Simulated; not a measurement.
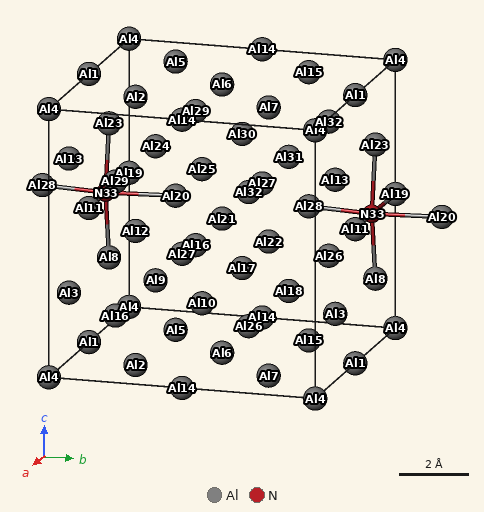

This is the input geometry for a relaxation of a defect cell of composition Al32N. Style: ball-and-stick. Shown: the cell of the calculation, slightly off an axis.

It is an interstitial N in fcc Al. The run was meant to prepare an end point of a later path (interstitial hop) calculation, from a guessed geometry; whether the relaxed structure still is that end point isn't judged here.

The calculation used DFT LDA, scalar-relativistic, plane waves, PAW.

Input
```yaml
crystal:
  lattice:
    - [8.1, 0.0, 0.0]
    - [0.0, 8.1, 0.0]
    - [0.0, 0.0, 8.1]
  atoms:
    - { symbol: Al, position: [0.5, 0.0, 0.0] }
    - { symbol: Al, position: [0.75, 0.25, 0.0] }
    - { symbol: Al, position: [0.75, 0.0, 0.25] }
    - { symbol: Al, position: [0.0, 0.0, 0.0] }
    - { symbol: Al, position: [0.25, 0.25, 0.0] }
    - { symbol: Al, position: [0.5, 0.5, 0.0] }
    - { symbol: Al, position: [0.75, 0.75, 0.0] }
    - { symbol: Al, position: [0.25, 0.0, 0.25] }
    - { symbol: Al, position: [0.5, 0.25, 0.25] }
    - { symbol: Al, position: [0.75, 0.5, 0.25] }
    - { symbol: Al, position: [0.5, 0.0, 0.5] }
    - { symbol: Al, position: [0.75, 0.25, 0.5] }
    - { symbol: Al, position: [0.75, 0.0, 0.75] }
    - { symbol: Al, position: [0.0, 0.5, 0.0] }
    - { symbol: Al, position: [0.25, 0.75, 0.0] }
    - { symbol: Al, position: [0.0, 0.25, 0.25] }
    - { symbol: Al, position: [0.25, 0.5, 0.25] }
    - { symbol: Al, position: [0.5, 0.75, 0.25] }
    - { symbol: Al, position: [0.0, 0.0, 0.5] }
    - { symbol: Al, position: [0.25, 0.25, 0.5] }
    - { symbol: Al, position: [0.5, 0.5, 0.5] }
    - { symbol: Al, position: [0.75, 0.75, 0.5] }
    - { symbol: Al, position: [0.25, 0.0, 0.75] }
    - { symbol: Al, position: [0.5, 0.25, 0.75] }
    - { symbol: Al, position: [0.75, 0.5, 0.75] }
    - { symbol: Al, position: [0.0, 0.75, 0.25] }
    - { symbol: Al, position: [0.0, 0.5, 0.5] }
    - { symbol: Al, position: [0.25, 0.75, 0.5] }
    - { symbol: Al, position: [0.0, 0.25, 0.75] }
    - { symbol: Al, position: [0.25, 0.5, 0.75] }
    - { symbol: Al, position: [0.5, 0.75, 0.75] }
    - { symbol: Al, position: [0.0, 0.75, 0.75] }
    - { symbol: "N", position: [0.2602119, -0.0101926, 0.4938337] }
basis:
  ecutwfc: 420.0
kpoints:
  mp_grid: { grid: [3, 3, 3] }
hamiltonian:
  xc: lda
scf:
  occupations: { method: gaussian, width: 0.15 }
  lower_state_search: "off"
relax:
  f_tol: 0.03
  max_steps: 60
  adjacent_minimum: "off"
```

Command:
```bash
dft run input.yaml --threads 4 --pin off --max-ram 10240MiB --backend cpu --events-out ev --progress --plain --runs-dir out
```

Q: Where does the relaxation end?

A: After 3 geometry steps the energy has fallen by 82.4 meV per cell of the calculation. Largest force component: 0.67 eV/Å at the start, 0.0078 eV/Å at the end. The largest move is that of N33, 0.11 Å along [−2 2 1]. Largest moves by element: N 0.11 Å, Al 0.04 Å. The cell stays as it was. Near-neighbour distances that change, for instance: Al11–N33 1.945 → 2.052 Å, Al8–N33 1.979 → 2.056 Å, Al19–N33 2.110 → 2.064 Å, Al23–N33 2.078 → 2.060 Å. Bond angles that change, for instance: Al8–N33–Al23 173.4° → 179.3°, Al11–N33–Al19 174.5° → 179.5°, Al11–N33–Al28 94.8° → 90.5°. The run took 27 s on 4 threads of Intel(R) Xeon(R) Platinum 8488C (Sapphire Rapids), with other jobs on the host, peak memory 1.4 GiB.

Final geometry:

```
Al N
1.0
     8.10000    0.00000    0.00000
     0.00000    8.10000    0.00000
     0.00000    0.00000    8.10000
Al N
32 1
Direct
  0.50230 0.99985 0.99987
  0.75028 0.24964 0.99982
  0.75017 0.99985 0.24775
  0.99820 0.99984 0.99986
  0.25016 0.25180 0.99986
  0.50000 0.49966 0.99979
  0.75034 0.75000 0.99979
  0.25034 0.99966 0.24563
  0.50128 0.25111 0.24872
  0.75035 0.49965 0.25005
  0.50476 0.99968 0.49978
  0.75020 0.25181 0.49988
  0.75019 0.99984 0.75192
  0.00036 0.49972 0.99982
  0.25015 0.74770 0.99987
  0.99924 0.25076 0.24900
  0.25015 0.49983 0.24775
  0.50165 0.74835 0.24836
  0.99657 0.99967 0.49978
  0.25033 0.25343 0.49978
  0.50233 0.49983 0.49988
  0.75017 0.74767 0.49988
  0.25034 0.99966 0.75369
  0.50116 0.25096 0.75095
  0.75032 0.49968 0.74970
  0.99889 0.74872 0.24872
  0.99819 0.49980 0.49988
  0.25033 0.74524 0.49978
  0.99936 0.25064 0.75068
  0.25016 0.49981 0.75192
  0.50149 0.74851 0.75130
  0.99904 0.74884 0.75095
  0.25140 0.99861 0.49940
```

The end point in the same view:

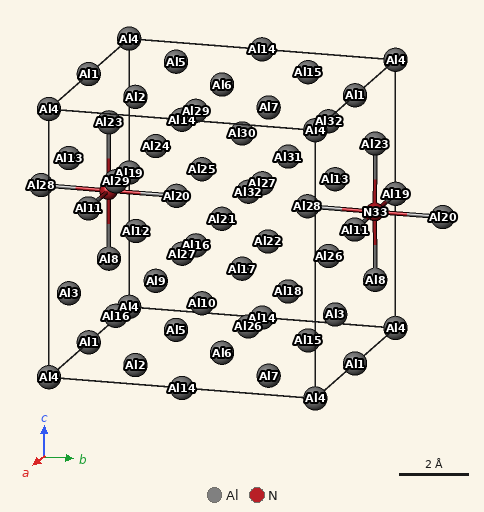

Limits of the set-up: the cell has an odd number of electrons but was run without spin polarisation; the periodic images lie only 8.1 Å apart, so the values are limited by the cell's size.
